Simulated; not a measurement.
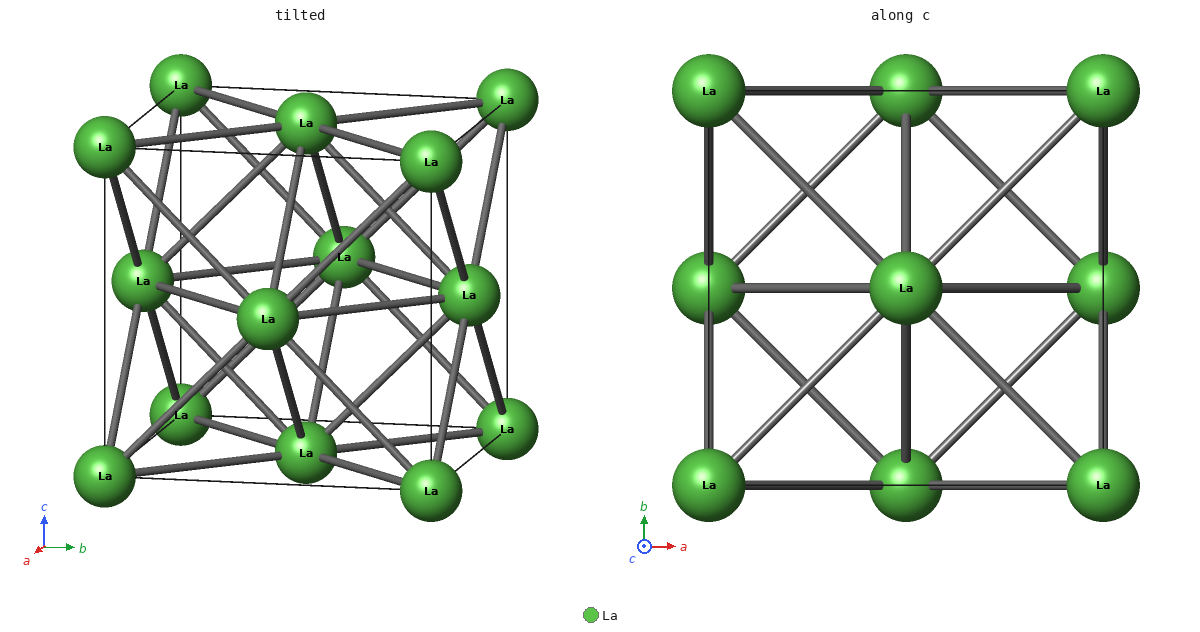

Crystal structure, ball-and-stick style, seen slightly off an axis and along the c axis. The outline marks the conventional unit cell.

La, face-centred cubic (Cu type), space group Fm-3m (No. 225), a = 5.280 Å, b = 5.280 Å, c = 5.280 Å, α = 90.00°, β = 90.00°, γ = 90.00°. Origin of the cell: a random cell made by a generator, so it need not be a real form of the element. Earlier steps of the study may have refined or changed the cell and positions. The program was used for an electronic-structure calculation on it.

This one geometry was computed with an electronic-structure code (DFT, plane waves, PAW) at three levels of theory: PBE, LDA and r2SCAN.

Question: Which level gives the highest pressure at this volume, and what does that say about its equilibrium volume?

Answer: Highest: PBE (0.0 GPa) and r2SCAN (0.1 GPa), which points to the largest equilibrium volume. Lowest, with the smallest volume: LDA (-3.4 GPa). Levels within 0.5 GPa of each other can't be told apart.

Question: How does the band gap change with the level of theory?

Answer: All levels give a metal.

Question: Collect the results in a table.

Answer:
| level | cutoff (eV) | k-mesh of the run's cell | gap (eV) | pressure (GPa) |
| --- | --- | --- | --- | --- |
| PBE | 420 | 18×18×18 | metal | 0.0 |
| LDA | 420 | 18×18×18 | metal | -3.4 |
| r2SCAN | 500 | 18×18×18 | metal | 0.1 |

Gaps are taken on the k-mesh, the band path or extra points of each run.

Wall times: PBE single point, 9.4 s; LDA single point, 9.4 s; r2SCAN single point, 18 s. They ran on one thread of Arm Neoverse V2. Launch command: `dft run input.yaml --threads 1 --pin off --max-ram 2560MiB --backend cpu --events-out ev --progress --plain --runs-dir out`. Each time covers all that its run computed. The hosts were shared, so the times are rough. The program was a development build.
